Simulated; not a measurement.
**Two runs on BeI$_{2}$**

System: BeI$_{2}$ (P-3m1, 3 atoms in the cell).
Method of run A: DFT, PBE, plane waves, PAW, no spin polarisation.

The structure was built on a prototype by a generator. The geometry comes from this level: r2scan-rvv10 (a point of a series of strains). Text and figures count atoms from 1; the logs count them from 0 in places.

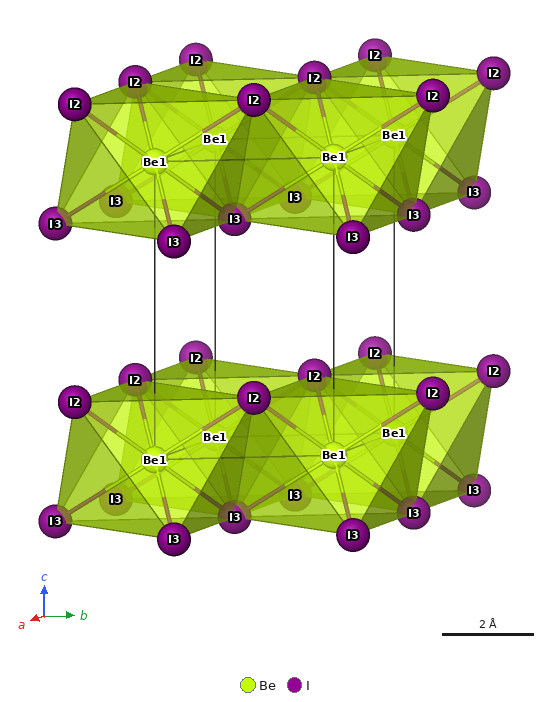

**Figure 1.** The structure (polyhedral view of the cell of the calculation, seen slightly off an axis; polyhedra are completed across the faces of the cell; atoms are numbered from 1 in the order of the input).

Input, run A:
```yaml
crystal:
  lattice:
    - [4.0389067252, 0.0, 0.0]
    - [-2.0194533626, 3.4977958275, 0.0]
    - [0.0, 0.0, 6.6576119053]
  atoms:
    - { symbol: Be, position: [0.0, 0.0, 0.0] }
    - { symbol: I, position: [0.3333333333, 0.6666666667, 0.2226525114] }
    - { symbol: I, position: [0.6666666667, 0.3333333333, 0.7773474886] }
kpoints:
  mp_grid: { grid: [12, 12, 4] }
  band_path:
    path:
      - [0.0, 0.0, 0.0]
      - [0.5, 0.0, 0.0]
      - [0.3333333333, 0.3333333333, 0.0]
      - [0.0, 0.0, 0.5]
      - [0.5, 0.0, 0.5]
      - [0.3333333333, 0.3333333333, 0.5]
      - [0.15, 0.0, 0.0]
      - [0.5, 0.0, 0.3]
      - [0.5, 0.0, 0.2]
    npoints: 1
hamiltonian:
  xc: pbe
scf:
  occupations: { method: fermi_dirac, width: 0.02 }
  n_extra_bands: 4
output:
  forces: true
  stress: true
  eigenvalues: true
```

Hardware: 4 threads of an Arm (aarch64) CPU, shared host.

Output, shortened to warnings, some set-up lines, iterations and results (run A):
```
Basis set: ecut = 420 eV, 1811 PW (Γ), exchange–correlation on 54×54×90 points (8 copies of the dense FFT grid, shifted against one another)
Symmetry: 12 space group operations
k-points: 69 of 576
Initial density: superposition of atomic densities (neutral atoms: chi_scale 0, normalization atom), corrected by the library's trained network
[...]
SCF iter   1: F=—  HF=-15119.337934 eV  |F-HF|=—  |Δ(HF+E_count)|=         —  Δρ=1.42e-3  dr2=5.32e-3  ethr=1.77e-3  ⟨swp⟩=10.7  Hψ=8633  notcnv=0
SCF iter   2: F=—  HF=-15119.337338 eV  |F-HF|=—  |Δ(HF+E_count)|=   5.96e-4  Δρ=7.06e-4  dr2=9.63e-4  ethr=1.48e-5  ⟨swp⟩=2.6  Hψ=2765  notcnv=0
SCF iter   3: F=—  HF=-15119.337373 eV  |F-HF|=—  |Δ(HF+E_count)|=   3.42e-5  Δρ=2.05e-4  dr2=5.69e-5  ethr=2.68e-6  ⟨swp⟩=2.0  Hψ=2007  notcnv=0
SCF iter   4: F=—  HF=-15119.337420 eV  |F-HF|=—  |Δ(HF+E_count)|=   4.77e-5  Δρ=4.51e-5  dr2=2.20e-6  ethr=1.58e-7  ⟨swp⟩=2.0  Hψ=2068  notcnv=0
SCF iter   5: F=—  HF=-15119.337425 eV  |F-HF|=—  |Δ(HF+E_count)|=   4.50e-6  Δρ=1.43e-5  dr2=2.17e-7  ethr=6.10e-9  ⟨swp⟩=3.0  Hψ=2818  notcnv=0
SCF iter   6: F=-15119.337425 eV  HF=-15119.337425 eV  |F-HF|=4.30e-8  |Δ(HF+E_count)|=   6.37e-7  Δρ=4.16e-6  dr2=2.05e-8  ethr=2.78e-10  ⟨swp⟩=7.0  Hψ=6856  notcnv=0
SCF 1 converged in 6 iterations: F = -15119.337425 eV  dr2 = 2.05e-8
NSCF: frozen V_eff on 9 k-points
SCF converged after 6 iterations
Free energy (F): -15119.337425 eV
Harris-Foulkes:  -15119.337425 eV  (|F-HF|=4.30e-8)
Internal energy: -15119.337425 eV  (E = F + TS)
E sigma→0 (E₀):  -15119.337425 eV
Fermi energy:    6.289456 eV
--- Per-component energies (eV) ---
  E_band       = -770.972127
  E_kinetic    = 392.580185
  E_local      = -4110.638453  (includes V_loc(G=0)·N_el)
  E_nonlocal   = -178.147574
  E_hartree    = 2116.890335
  E_xc         = -273.400064
  E_vxc        = -274.802981  (∫ρ·V_xc dr)
  E_paw        = -9691.393071  (= ΣΔE_a)
  E_vpaw       = -833.743225  (= ΣTr[D̂ρ^β])
  E_aug_tail   = -0.000028  (compensation charges beyond the density's cutoff)
  E_ewald      = -3375.228755
  E_smearing   = -0.000000  (= −TS)
  E_closure    = -0.000000  (closes the sum)
  Σ components = -15119.337425   (vs F -15119.337425, Δ=0.00e0)
--- Forces (eV/Å), atoms counted from 1 ---
  atom   1  Be    -0.00000000     0.00000000     0.00000000
  atom   2  I      0.00000000    -0.00000000    -0.09530779
  atom   3  I      0.00000000     0.00000000     0.09530779
  max |Σ_I F_I| component: 1.39e-17 eV/Å
--- Stress (GPa, compression-positive) ---
       -3.533105       0.000000       0.000000
        0.000000      -3.533105      -0.000000
        0.000000      -0.000000       0.380349
  P = ⅓ Tr σ = -2.2286 GPa (-22.286 kbar)
```

The input of run B differs as follows (lines with − go, lines with + come):
```diff
-  xc: pbe
+  xc: r2scan
-  occupations: { method: fermi_dirac, width: 0.02 }
+  occupations: { method: fixed }
```

Predict how the results change.

The total energies belong to different methods, so their difference says nothing on which is more stable or more accurate. The gap on the mesh goes from 2.38 to 2.76 eV. The largest force goes from 0.095 to 0.026 eV/Å. The functional changes from PBE to r2SCAN. The number of SCF iterations is the same. The default cutoff goes from 420 to 500 eV with the change. The plane waves at Γ go from 1811 to 2407.

Output, shortened to warnings, some set-up lines, iterations and results (run B):
```
Basis set: ecut = 500 eV, 2407 PW (Γ), exchange–correlation on 120×120×200 points (64 copies of the dense FFT grid, shifted against one another)
Symmetry: 12 space group operations
k-points: 69 of 576
Initial density: superposition of atomic densities (neutral atoms: chi_scale 0, normalization atom), corrected by the library's trained network
[...]
SCF iter   1: F=—  HF=-15150.321468 eV  |F-HF|=—  |Δ(HF+E_count)|=         —  Δρ=2.98e-3  dr2=1.31e-2  dr2_τ=7.32e-3  ethr=1.77e-3  ⟨swp⟩=7.2  Hψ=7374  notcnv=0  defer=100
SCF iter   2: F=—  HF=-15150.366329 eV  |F-HF|=—  |Δ(HF+E_count)|=   4.49e-2  Δρ=2.00e-3  dr2=6.58e-3  dr2_τ=4.12e-5  ethr=3.64e-5  ⟨swp⟩=2.9  Hψ=2849  notcnv=0  defer=135
SCF iter   3: F=—  HF=-15150.367069 eV  |F-HF|=—  |Δ(HF+E_count)|=   7.39e-4  Δρ=7.16e-4  dr2=1.41e-3  dr2_τ=1.99e-5  ethr=1.83e-5  ⟨swp⟩=3.0  Hψ=2338  notcnv=0  defer=135
SCF iter   4: F=—  HF=-15150.366813 eV  |F-HF|=—  |Δ(HF+E_count)|=   2.55e-4  Δρ=2.41e-4  dr2=9.96e-5  dr2_τ=1.74e-6  ethr=3.92e-6  ⟨swp⟩=2.2  Hψ=1936  notcnv=0  defer=135
SCF iter   5: F=—  HF=-15150.366809 eV  |F-HF|=—  |Δ(HF+E_count)|=   4.14e-6  Δρ=4.58e-5  dr2=3.65e-6  dr2_τ=6.48e-8  ethr=2.77e-7  ⟨swp⟩=2.0  Hψ=2061  notcnv=0  defer=135
SCF iter   6: F=-15150.366810 eV  HF=-15150.366810 eV  |F-HF|=3.28e-8  |Δ(HF+E_count)|=   6.71e-7  Δρ=7.61e-6  dr2=7.89e-8  dr2_τ=1.14e-9  ethr=2.78e-10  ⟨swp⟩=8.6  Hψ=9742  …
SCF 1 converged in 6 iterations: F = -15150.366810 eV  dr2 = 7.89e-8
NSCF: frozen V_eff on 9 k-points
SCF converged after 6 iterations
Free energy (F): -15150.366810 eV
Harris-Foulkes:  -15150.366810 eV  (|F-HF|=3.28e-8)
Internal energy: -15150.366810 eV  (E = F + TS)
E sigma→0 (E₀):  -15150.366810 eV
Fermi energy:    4.848959 eV
--- Per-component energies (eV) ---
  E_band       = -799.994804
  E_kinetic    = 392.194561
  E_local      = -4109.344441  (includes V_loc(G=0)·N_el)
  E_nonlocal   = -178.186964
  E_hartree    = 2116.052406
  E_xc         = -258.299855
  E_vxc        = -298.304349  (∫ρ·V_xc dr)
  E_paw        = -9737.687764  (= ΣΔE_a)
  E_vpaw       = -855.533997  (= ΣTr[D̂ρ^β])
  E_aug_tail   = -0.000078  (compensation charges beyond the density's cutoff)
  E_vtau       = 17.078322  (kinetic-family band-sum trace: ∫τ·v_τ [+ j·A + Jᵃ·Aᵃ] dr)
  E_ewald      = -3375.228755
  E_core_change = 0.134079  (= ΣΔE_core)
  E_smearing   = -0.000000  (= −TS)
  E_closure    = -0.000000  (closes the sum)
  Σ components = -15150.366810   (vs F -15150.366810, Δ=0.00e0)
--- Forces (eV/Å), atoms counted from 1 ---
  atom   1  Be     0.00000000     0.00000000     0.00000000
  atom   2  I     -0.00000000    -0.00000000    -0.02565013
  atom   3  I      0.00000000     0.00000000     0.02565013
  max |Σ_I F_I| component: 2.31e-18 eV/Å
--- Stress (GPa, compression-positive) ---
       -3.674370      -0.000000       0.000000
        0.000000      -3.674370      -0.000000
        0.000000      -0.000000       0.293569
  P = ⅓ Tr σ = -2.3517 GPa (-23.517 kbar)
```

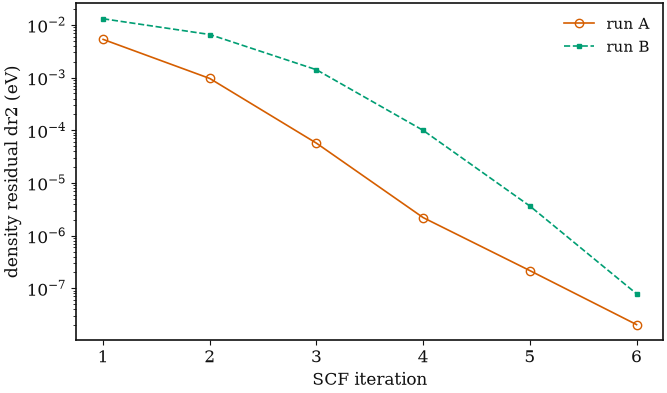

**Figure 2.** Convergence of the two runs: density residual dr2 against the SCF iteration. Run A takes 6 iterations in all, and run B takes 6.

The two runs side by side:

| quantity | run A | run B |
| --- | --- | --- |
| outcome | converged | converged |
| free energy per atom (eV) | −5039.7791 | −5050.1223 |
| gap on the mesh (eV) | 2.38 | 2.76 |
| pressure (GPa) | −2.23 | −2.35 |
| largest force (eV/Å) | 0.095 | 0.026 |
| SCF iterations | 6 | 6 |
| irreducible k-points | 69 | 69 |
| plane waves at Γ | 1811 | 2407 |
| wall time (shared host) | 2.4 s | 6.2 s |
